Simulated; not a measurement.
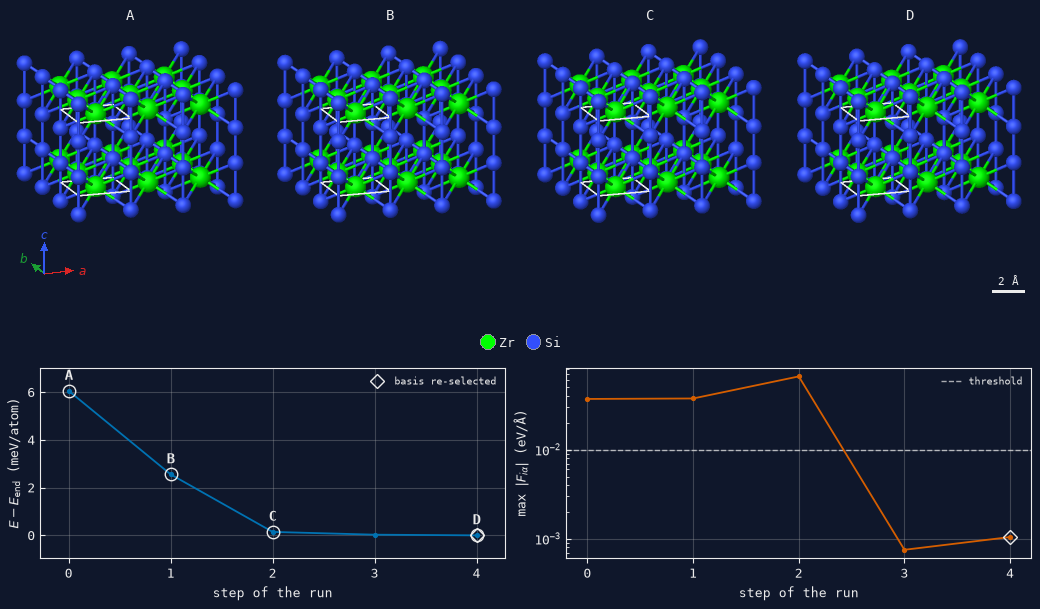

Frames of a relaxation of solid ZrSi$_{2}$ (a generated structure, set up in P4/mmm), marked on the history of the run. Style: ball-and-stick. Shown: the cell of the calculation, repeated 3 × 3 × 1 with one cell outlined, slightly off an axis.

Theory: DFT PBE, scalar-relativistic, plane waves, PAW.

The input:
```yaml
crystal:
  lattice:
    - [3.5354140718, 0.0, 0.0]
    - [0.0, 3.5354140718, 0.0]
    - [0.0, 0.0, 4.8257882915]
  atoms:
    - { symbol: Zr, position: [0.5, 0.5, 0.0] }
    - { symbol: Si, position: [0.0, 0.0, 0.2569034616] }
    - { symbol: Si, position: [0.0, 0.0, 0.7430965384] }
basis:
  ecutwfc: 420
kpoints:
  mp_grid: { grid: [14, 14, 10] }
hamiltonian:
  xc: pbe
scf:
  occupations: { method: gaussian, width: 0.1 }
output:
  forces: true
  stress: true
  eigenvalues: true
relax:
  adjacent_minimum: "off"
  f_tol: 0.01
  max_steps: 80
  cell: { stress_tol: 0.05 }
```

Command:
```bash
dft run input.yaml --threads 1 --pin off --max-ram 2560MiB --backend cpu --events-out ev --progress --plain --runs-dir out
```

**Describe the path.**

The largest moves relative to the cell, 0.009 Å, are those of Si2 and Si3. Si3 goes along −c. Zr stays in place. The volume changes by +0.4 %, with a = b 3.535 → 3.496 Å (−1.1 %), c 4.826 → 4.954 Å (+2.7 %). Some distances before and after: Si2–Si3 2.480 → 2.563 Å, Si2–Si3 (another image) 2.346 → 2.391 Å, Zr1–Zr1 3.535 → 3.496 Å, Zr1–Si2 2.790 → 2.785 Å. Bond angles that change, for instance: Zr1–Si2–Zr1 127.2° → 125.2°. The space group stays P4/mmm (No. 123). The energy falls by 6.1 meV per atom in 3 accepted moves (4 points after the start). Largest force component: 0.037 eV/Å at the start, 0.001 eV/Å at the end. Pressure: 0.28 GPa at the start and −0.02 GPa at the end. The SCF was repeated once at an unchanged geometry on a basis and grid sized afresh for the cell, which shifted the energy by less than 0.05 meV per atom at most. The run took 29 s on 1 thread of Intel(R) Xeon(R) 6975P-C (Granite Rapids), with other jobs on the host, peak memory 0.52 GiB. Energy changes below include the shifts from bases selected anew. From step 0 to 1: volume −1.1 %, energy −3.5 meV per atom. From step 1 to 2: volume +1.6 %, energy −2.4 meV per atom. From step 2 to 4: volume −0.1 %, energy −0.1 meV per atom.
